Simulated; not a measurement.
System: FeAg2SnS4, space group P1 (No. 1), 8 atoms in the cell.

```cif
data_structure
_symmetry_space_group_name_H-M 'P1'
_symmetry_Int_Tables_number 1
_cell_length_a 5.7914
_cell_length_b 5.9507
_cell_length_c 6.8524
_cell_angle_alpha 113.995
_cell_angle_beta 114.594
_cell_angle_gamma 90.811
_cell_volume 191.33
loop_
_atom_site_label
_atom_site_type_symbol
_atom_site_symmetry_multiplicity
_atom_site_Wyckoff_symbol
_atom_site_fract_x
_atom_site_fract_y
_atom_site_fract_z
_atom_site_occupancy
Fe1 Fe 1 a 0.00198 0.00603 0.01095 1
Sn1 Sn 1 a 0.49715 0.50575 0.00067 1
Ag1 Ag 1 a 0.24659 0.75950 0.50467 1
Ag2 Ag 1 a 0.76194 0.26124 0.50520 1
S1 S 1 a 0.36219 0.87246 0.26369 1
S2 S 1 a 0.61733 0.62991 0.72421 1
S3 S 1 a 0.89084 0.39542 0.26439 1
S4 S 1 a 0.09812 0.10849 0.71515 1
```

Method: DFT with r2SCAN, PAW plane waves, Ueff = 6.68 eV on Fe d, spin-polarised, 4×4×3 k mesh, 500 eV cutoff, Fermi-Dirac smearing of 0.037 eV.

What Bader charges does it give?

The Bader charges are Sn +1.38 e, Fe +1.22 e, Ag +0.41 e and S −0.86 e. Summed over the cell, Sn gives up most (1.4 e) and S takes most (3.4 e). The largest moments sit on Fe, up to 3.9 μB; the cell's net moment is 4.0 μB.

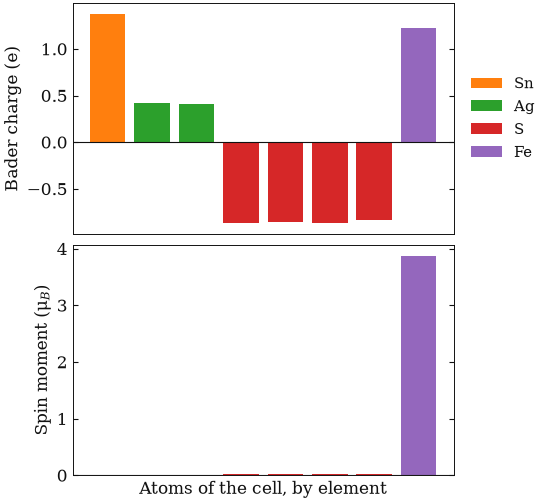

Bader charges of the atoms (positive: electrons lost), with their spin moments below.

The run behind this (8 atoms in its input) took 3.9 min on one thread (processor not recorded). The program was a development build.
